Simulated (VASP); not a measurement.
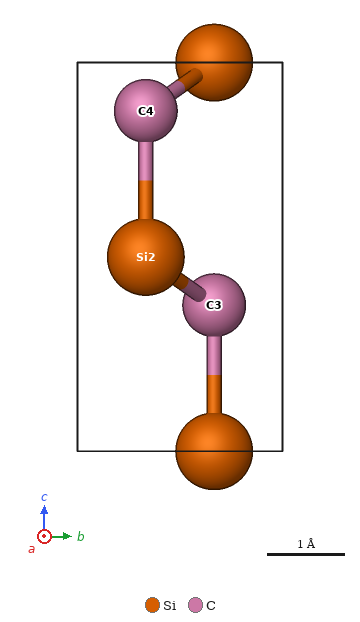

The structure as given in the input (ball-and-stick view of the cell of the calculation, along the a axis; atoms are numbered from 1 in the order of the input).

**Run report: SiC, geometry relaxation (part 1 of 2)**

System: SiC (P6₃mc, 4 atoms in the cell).
Method: DFT, plane waves, PAW, settings varied from a PBEsol run (VASP 6.6.1).

The structure was built on a prototype by a generator. Some settings of this run were made unusual or wrong on purpose. The geometry comes from this level: PBE.

## OSZICAR
```
N       E                     dE             d eps       ncg     rms          rms(c)
DAV:   1    -0.593236215759E+01   -0.59324E+01   -0.35086E+03  1920   0.375E+02
DAV:   2    -0.331070685950E+02   -0.27175E+02   -0.25911E+02  2696   0.978E+01
DAV:   3    -0.337571713803E+02   -0.65010E+00   -0.64981E+00  2024   0.137E+01
DAV:   4    -0.337594588322E+02   -0.22875E-02   -0.22872E-02  2536   0.929E-01
DAV:   5    -0.337594743942E+02   -0.15562E-04   -0.15562E-04  2024   0.648E-02    0.110E+01
DAV:   6    -0.320893335258E+02    0.16701E+01   -0.19071E+00  2352   0.818E+00    0.565E+00
DAV:   7    -0.318829010754E+02    0.20643E+00   -0.53705E-01  2472   0.410E+00    0.179E+00
DAV:   8    -0.318555038724E+02    0.27397E-01   -0.45710E-02  2256   0.119E+00    0.280E-01
DAV:   9    -0.318541568061E+02    0.13471E-02   -0.36289E-03  2304   0.394E-01    0.112E-01
DAV:  10    -0.318541689889E+02   -0.12183E-04   -0.23711E-04  2144   0.943E-02    0.296E-02
DAV:  11    -0.318541715328E+02   -0.25439E-05   -0.18064E-05  2392   0.259E-02    0.134E-02
DAV:  12    -0.318541724869E+02   -0.95406E-06   -0.12224E-06  2208   0.669E-03    0.131E-02
DAV:  13    -0.318541725220E+02   -0.35067E-07   -0.16497E-07  1888   0.251E-03
   1 F= -.31854173E+02 E0= -.31854173E+02  d E =-.318542E+02
       N       E                     dE             d eps       ncg     rms          rms(c)
DAV:   1    -0.314318410116E+02    0.42233E+00   -0.33391E+01  2088   0.390E+01    0.865E+00
DAV:   2    -0.308491252341E+02    0.58272E+00   -0.17039E+00  2184   0.776E+00    0.450E+00
DAV:   3    -0.306181422328E+02    0.23098E+00   -0.24856E-01  2144   0.317E+00    0.607E-01
DAV:   4    -0.306065745648E+02    0.11568E-01   -0.11748E-02  2280   0.714E-01    0.474E-01
DAV:   5    -0.306035035865E+02    0.30710E-02   -0.30910E-03  2272   0.303E-01    0.318E-01
DAV:   6    -0.306033402404E+02    0.16335E-03   -0.28474E-04  2296   0.110E-01    0.703E-02
DAV:   7    -0.306033062639E+02    0.33977E-04   -0.92383E-05  2408   0.587E-02    0.122E-02
DAV:   8    -0.306033043863E+02    0.18776E-05   -0.27728E-06  2040   0.110E-02    0.137E-02
DAV:   9    -0.306033041919E+02    0.19435E-06   -0.16933E-07  1880   0.239E-03    0.106E-02
DAV:  10    -0.306033042624E+02   -0.70520E-07   -0.12839E-08  1040   0.771E-04
   2 F= -.30603304E+02 E0= -.30603304E+02  d E =0.125087E+01
       N       E                     dE             d eps       ncg     rms          rms(c)
DAV:   1    -0.327819167293E+02   -0.21786E+01   -0.11197E+01  2160   0.209E+01    0.495E+00
DAV:   2    -0.325373761127E+02    0.24454E+00   -0.32219E-01  2152   0.356E+00    0.284E+00
DAV:   3    -0.324450136428E+02    0.92362E-01   -0.12378E-01  2256   0.211E+00    0.345E-01
DAV:   4    -0.324406965273E+02    0.43171E-02   -0.10351E-02  2264   0.645E-01    0.184E-01
DAV:   5    -0.324398424377E+02    0.85409E-03   -0.10682E-03  2000   0.193E-01    0.198E-01
DAV:   6    -0.324398124887E+02    0.29949E-04   -0.48639E-05  2312   0.424E-02    0.376E-02
DAV:   7    -0.324397954767E+02    0.17012E-04   -0.62368E-05  2392   0.449E-02    0.196E-02
DAV:   8    -0.324397968749E+02   -0.13982E-05   -0.25520E-06  2040   0.102E-02    0.183E-02
DAV:   9    -0.324397970946E+02   -0.21976E-06   -0.58148E-08  1392   0.134E-03    0.133E-02
DAV:  10    -0.324397969556E+02    0.13904E-06   -0.24873E-07  2016   0.281E-03    0.121E-02
DAV:  11    -0.324397969009E+02    0.54653E-07   -0.93083E-09   952   0.604E-04
   3 F= -.32439797E+02 E0= -.32439797E+02  d E =-.585624E+00
       N       E                     dE             d eps       ncg     rms          rms(c)
DAV:   1    -0.324425452161E+02   -0.27483E-02   -0.11725E-02  2128   0.676E-01    0.147E-01
DAV:   2    -0.324423088326E+02    0.23638E-03   -0.36121E-04  2160   0.117E-01    0.821E-02
DAV:   3    -0.324422275312E+02    0.81301E-04   -0.10581E-04  2232   0.613E-02    0.159E-02
DAV:   4    -0.324422253036E+02    0.22277E-05   -0.57463E-06  2224   0.154E-02    0.137E-02
DAV:   5    -0.324422256215E+02   -0.31798E-06   -0.90550E-07  2088   0.495E-03    0.133E-02
DAV:   6    -0.324422260558E+02   -0.43422E-06   -0.34721E-08  1088   0.117E-03    0.123E-02
DAV:   7    -0.324422259338E+02    0.12194E-06   -0.33774E-08  1000   0.110E-03    0.120E-02
DAV:   8    -0.324422259156E+02    0.18191E-07   -0.30503E-09   936   0.380E-04
   4 F= -.32442226E+02 E0= -.32442226E+02  d E =-.588053E+00
       N       E                     dE             d eps       ncg     rms          rms(c)
DAV:   1    -0.324423137315E+02   -0.87798E-04   -0.18031E-03  2136   0.265E-01    0.588E-02
DAV:   2    -0.324422767027E+02    0.37029E-04   -0.55319E-05  2152   0.460E-02    0.341E-02
DAV:   3    -0.324422660878E+02    0.10615E-04   -0.16341E-05  2248   0.241E-02    0.127E-02
DAV:   4    -0.324422661591E+02   -0.71392E-07   -0.89820E-07  2216   0.611E-03
   5 F= -.32442266E+02 E0= -.32442266E+02  d E =-.588094E+00
       N       E                     dE             d eps       ncg     rms          rms(c)
DAV:   1    -0.324420504689E+02    0.21562E-03   -0.64313E-02  2104   0.165E+00    0.134E-01
DAV:   2    -0.324417661934E+02    0.28428E-03   -0.15075E-03  2400   0.257E-01    0.682E-02
DAV:   3    -0.324415967903E+02    0.16940E-03   -0.28910E-04  2352   0.131E-01    0.152E-02
DAV:   4    -0.324415999753E+02   -0.31850E-05   -0.43624E-05  2112   0.380E-02    0.147E-02
DAV:   5    -0.324415999034E+02    0.71859E-07   -0.30358E-07  2440   0.378E-03
   6 F= -.32441600E+02 E0= -.32441600E+02  d E =0.666256E-03
       N       E                     dE             d eps       ncg     rms          rms(c)
DAV:   1    -0.324426729816E+02   -0.10730E-02   -0.29021E-02  2104   0.111E+00    0.903E-02
DAV:   2    -0.324425457653E+02    0.12722E-03   -0.68014E-04  2400   0.172E-01    0.467E-02
DAV:   3    -0.324424689558E+02    0.76809E-04   -0.13096E-04  2360   0.878E-02    0.135E-02
DAV:   4    -0.324424705386E+02   -0.15828E-05   -0.19426E-05  2112   0.254E-02    0.133E-02
DAV:   5    -0.324424702497E+02    0.28896E-06   -0.13095E-07  1912   0.257E-03    0.123E-02
DAV:   6    -0.324424701378E+02    0.11189E-06   -0.12099E-07  1096   0.267E-03    0.120E-02
DAV:   7    -0.324424701180E+02    0.19788E-07   -0.27992E-08   984   0.102E-03
   7 F= -.32442470E+02 E0= -.32442470E+02  d E =-.203959E-03
       N       E                     dE             d eps       ncg     rms          rms(c)
DAV:   1    -0.324425131916E+02   -0.43054E-04   -0.18268E-03  2248   0.274E-01    0.546E-02
DAV:   2    -0.324424830411E+02    0.30150E-04   -0.50656E-05  2120   0.444E-02    0.320E-02
DAV:   3    -0.324424679944E+02    0.15047E-04   -0.14850E-05  2320   0.233E-02    0.126E-02
DAV:   4    -0.324424669330E+02    0.10614E-05   -0.79223E-07  2280   0.575E-03    0.123E-02
DAV:   5    -0.324424664047E+02    0.52825E-06   -0.12166E-07  1288   0.186E-03    0.122E-02
DAV:   6    -0.324424662729E+02    0.13186E-06   -0.86155E-09   984   0.631E-04    0.120E-02
DAV:   7    -0.324424662769E+02   -0.40200E-08   -0.31894E-09   928   0.314E-04
   8 F= -.32442466E+02 E0= -.32442466E+02  d E =0.384107E-05
       N       E                     dE             d eps       ncg     rms          rms(c)
DAV:   1    -0.324425334849E+02   -0.67212E-04   -0.47884E-04  2248   0.140E-01    0.298E-02
DAV:   2    -0.324425249539E+02    0.85311E-05   -0.13340E-05  2128   0.227E-02    0.194E-02
DAV:   3    -0.324425232424E+02    0.17115E-05   -0.38806E-06  2320   0.119E-02    0.122E-02
DAV:   4    -0.324425234161E+02   -0.17376E-06   -0.20315E-07  1880   0.293E-03    0.121E-02
DAV:   5    -0.324425236015E+02   -0.18533E-06   -0.38074E-08   952   0.106E-03    0.121E-02
DAV:   6    -0.324425236662E+02   -0.64703E-07   -0.27561E-09   936   0.364E-04
   9 F= -.32442524E+02 E0= -.32442524E+02  d E =-.535482E-04
```

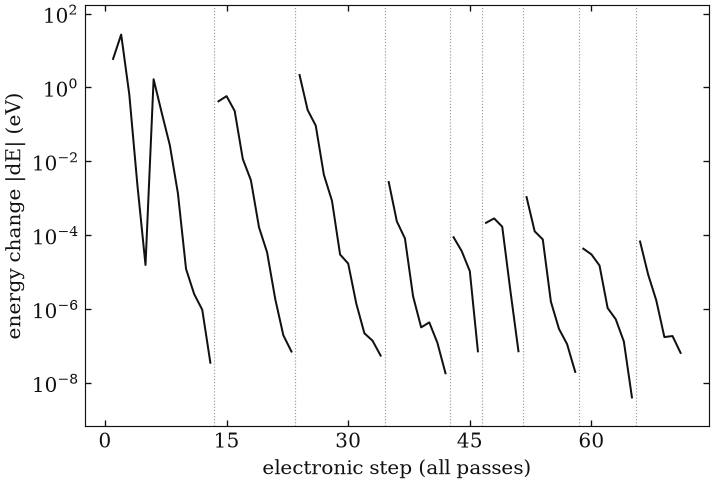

Convergence of the self-consistent field: energy change |dE| against the electronic step. Each stretch between dotted lines is the SCF of one geometry step of a relaxation. The 9 ionic steps take 4 to 13 electronic steps each. The density is held fixed in the first few steps, and dE rises again when its update begins.

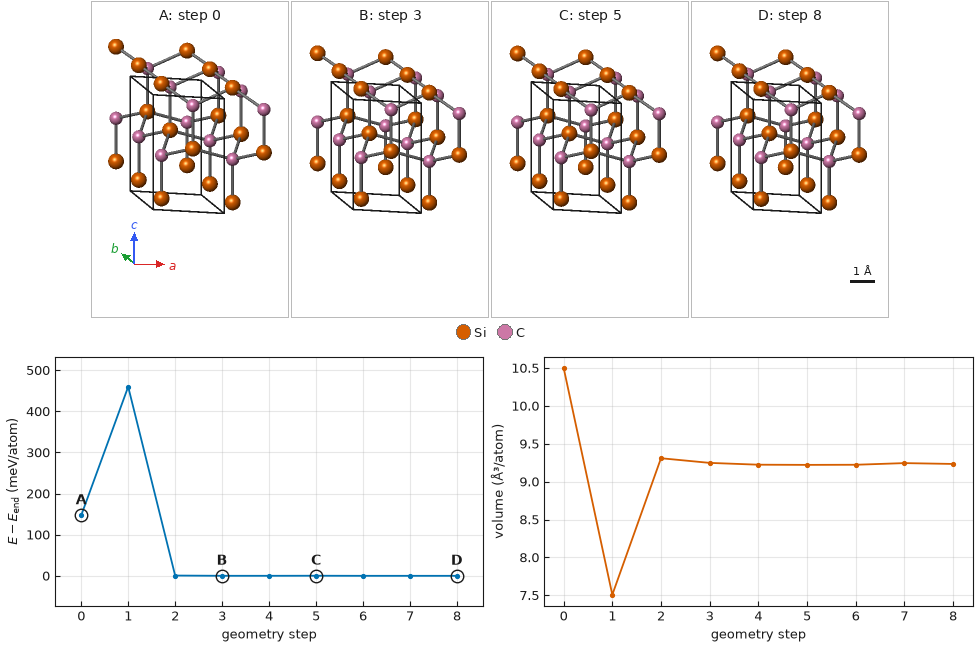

Frames of the relaxation (ball-and-stick view of the cell of the calculation, repeated 2 × 3 × 1, seen slightly off an axis) above the curves, on which the letters mark them (steps are counted from 0).

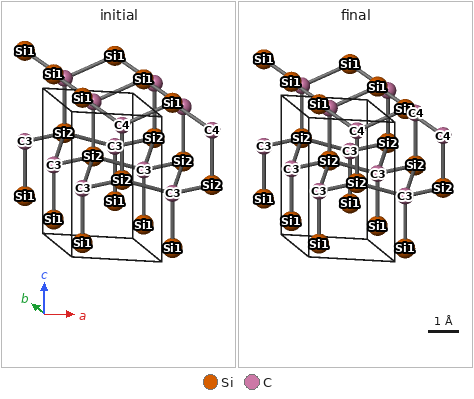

Before (left) and after (right) the relaxation, at one scale (ball-and-stick view of the cell of the calculation, repeated 2 × 3 × 1, seen slightly off an axis). The atoms keep their places relative to the cell (all moves are under 0.005 Å). The drawn cell changes as follows: a = b 3.092 → 2.960 Å (−4.3 %), c 5.074 → 4.867 Å (−4.1 %); the volume changes by −12.1 %. Distances before and after: Si1–C3 1.907 → 1.827 Å, Si1–C4 1.893 → 1.814 Å. The space group stays P6_3mc (No. 186). Over 8 geometry steps the energy falls by 147 meV per atom. Largest force component: 0.0033 eV/Å at the start, 0.0032 eV/Å at the end. (Atoms are counted from 1 in the order of the input.)

## Parts of OUTCAR
```
k-points           NKPTS =     57   k-points in BZ     NKDIM =     57   number of bands    NBANDS=     16

   NELECT =      16.0000    total number of electrons

   dimension x,y,z NGX =    10 NGY =   10 NGZ =   18
   dimension x,y,z NGXF=    20 NGYF=   20 NGZF=   32

  energy-cutoff  :      180.00
  volume of cell :       36.93
      direct lattice vectors                 reciprocal lattice vectors
     2.960202945  0.000000000  0.000000000     0.337814676  0.195037394  0.000000000
    -1.480101472  2.563610950  0.000000000    -0.000000000  0.390074789  0.000000000
     0.000000000  0.000000000  4.866895784    -0.000000000 -0.000000000  0.205469779

 k-points in reciprocal lattice and weights: KPOINTS created by Atomic Simulation Env
   0.00000000  0.00000000  0.00000000       0.002
   0.08333333 -0.00000000  0.00000000       0.010
   0.16666667  0.00000000  0.00000000       0.010
   0.25000000  0.00000000  0.00000000       0.010
   0.33333333  0.00000000  0.00000000       0.010
   0.41666667  0.00000000  0.00000000       0.010
   0.50000000  0.00000000  0.00000000       0.005
   0.08333333  0.08333333  0.00000000       0.010
   0.16666667  0.08333333  0.00000000       0.021
   0.25000000  0.08333333  0.00000000       0.021
   0.33333333  0.08333333  0.00000000       0.021
   0.41666667  0.08333333  0.00000000       0.021
   0.16666667  0.16666667  0.00000000       0.010
   0.25000000  0.16666667  0.00000000       0.021
   0.33333333  0.16666667  0.00000000       0.021
   0.41666667  0.16666667  0.00000000       0.010
   0.25000000  0.25000000  0.00000000       0.010
   0.33333333  0.25000000  0.00000000       0.021
   0.33333333  0.33333333  0.00000000       0.003
   0.00000000  0.00000000  0.25000000       0.003
   0.08333333 -0.00000000  0.25000000       0.021
   0.16666667  0.00000000  0.25000000       0.021
   0.25000000  0.00000000  0.25000000       0.021
   0.33333333  0.00000000  0.25000000       0.021
   0.41666667  0.00000000  0.25000000       0.021
   0.50000000  0.00000000  0.25000000       0.010
   0.08333333  0.08333333  0.25000000       0.021
   0.16666667  0.08333333  0.25000000       0.042
   0.25000000  0.08333333  0.25000000       0.042
   0.33333333  0.08333333  0.25000000       0.042
   0.41666667  0.08333333  0.25000000       0.042
   0.16666667  0.16666667  0.25000000       0.021
   0.25000000  0.16666667  0.25000000       0.042
   0.33333333  0.16666667  0.25000000       0.042
   0.41666667  0.16666667  0.25000000       0.021
   0.25000000  0.25000000  0.25000000       0.021
   0.33333333  0.25000000  0.25000000       0.042
   0.33333333  0.33333333  0.25000000       0.007
   0.00000000  0.00000000  0.50000000       0.002
   0.08333333 -0.00000000  0.50000000       0.010
   0.16666667  0.00000000  0.50000000       0.010
   0.25000000  0.00000000  0.50000000       0.010
   0.33333333  0.00000000  0.50000000       0.010
   0.41666667  0.00000000  0.50000000       0.010
   0.50000000  0.00000000  0.50000000       0.005
   0.08333333  0.08333333  0.50000000       0.010
   0.16666667  0.08333333  0.50000000       0.021
   0.25000000  0.08333333  0.50000000       0.021
   0.33333333  0.08333333  0.50000000       0.021
   0.41666667  0.08333333  0.50000000       0.021
```

Time and hardware: the VASP run behind this (4 atoms in its input) took 14 s on one MPI rank of Intel Xeon 6975P-C. The command was `mpirun -np 1 vasp_std`. The host was shared with other jobs, which can slow a run.
